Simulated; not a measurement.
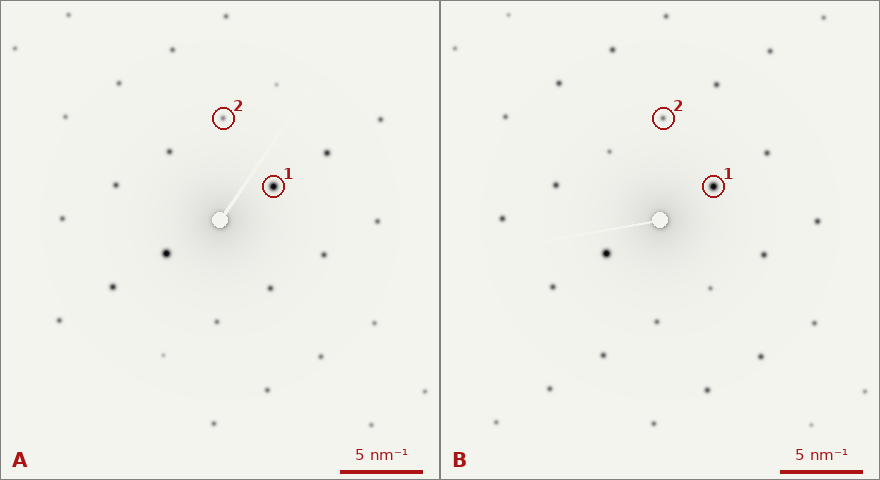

Kinematic electron diffraction patterns (120 kV, B = 0.5 Å², same scale) along [111] of the run's own cell, for the start and the end of one relaxation of Ag with the program, DFT, PAW plane waves, r2scan. k mesh 4×7×7. The start is a generated model structure, and the relaxation ends in the nearest stationary point of its symmetry, not necessarily the ground state. Spot 1 is -1 1 0 and spot 2 is -2 1 1 in both.

Start structure:

```
Ag
1.0
     4.69150    0.73642    2.02740
    -1.63101    0.97969    2.07480
     0.05496   -1.72002    2.01020
Ag
2
Direct
  0.96090 0.91274 0.07129
  0.52329 0.51945 0.99300
```

### Which pattern belongs to the start structure, and which to the relaxed one?

A is the start: its cell gives d(1) = 2.580 Å, d(2) = 1.600 Å and an angle of 56.3°. The spot positions hardly differ, so the intensities decide: those computed from the start structure match A, and B is the relaxed structure.

### Name reflections whose intensity changes strongly on relaxation.

3 -2 -1 goes from 0.49 to 12 % of the strongest spot; 1 0 -1 goes from 12 to 2.2 % of the strongest spot; 2 0 -2 goes from 4.6 to 13 % of the strongest spot.

### Summarise the relaxation behind the change.

The cell was held fixed; with the mean shift removed, the atoms moved by up to 0.20 Å relative to the cell; the space group stayed P-1 (No. 2); the free energy fell by 230 meV an atom.

Time and hardware: the run behind this (2 atoms in its input) needed 35 s of wall time on 2 threads of AMD EPYC 7R13 (Zen 3). Launch command: `dft run input.yaml --threads 2 --pin off --max-ram 3584MiB --backend cpu --events-out ev --progress --plain --runs-dir out`. The host was shared with other jobs. The program was a development build.
